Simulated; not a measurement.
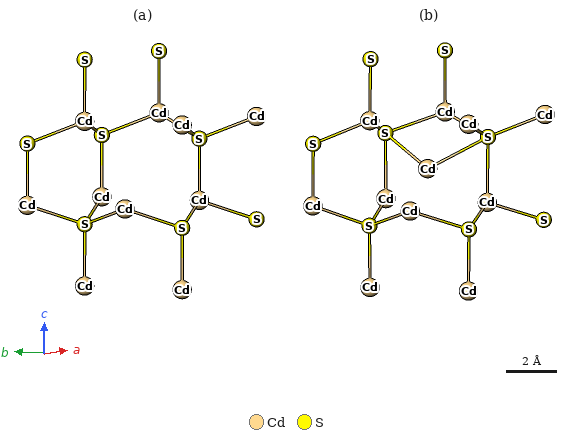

Left: perfect CdS. Right: the same region with one point defect, after relaxing the atoms in a supercell of 96 sites. Style: ball-and-stick. Shown: the atoms within 5.4 Å of one point, in a slice 4.2 Å thick across the line of sight, from a free direction.

These are results of DFT, PBEsol, PAW, plane waves, not measurements. Set-up: plane-wave cutoff 420 eV; k-point mesh 1 × 1 × 1; mesh shifted by (0.25, 0.25, 0.25); no spin polarisation. Fermi-Dirac smearing of 0.01 eV. The axes drawn are those of the host's conventional cell.

Question: What kind of defect was made?

Answer: An extra cadmium atom is put between the host's atoms (an interstitial).

The charge state of the cell is 0.

Question: How does the lattice respond?

Answer: The Cd atom starts at a place that has, in the undisturbed host, about 6 S at 2.69 to 3.18 Å, 6 Cd at 2.69 to 3.17 Å around it and ends with 6 S at 2.78 to 3.33 Å, 6 Cd at 2.85 to 3.17 Å. Of the host's atoms, a sulfur atom moves furthest from its site, by 0.15 Å. The Cd atom itself moves about 0.08 Å from where it was put, the exact value depending on how a shift of the host is counted.

Cost: the PBEsol relaxation behind this (97 atoms in its input) took 11 s on one NVIDIA GB300 GPU, with 8 threads of Arm Neoverse V2. Command: `dft run in.yaml --threads 8 --pin off --max-ram 118750MiB --runs-dir r --events-out ev --progress --plain --backend cuda --devices 0,`. The machine was shared with other jobs. The program was a development build.
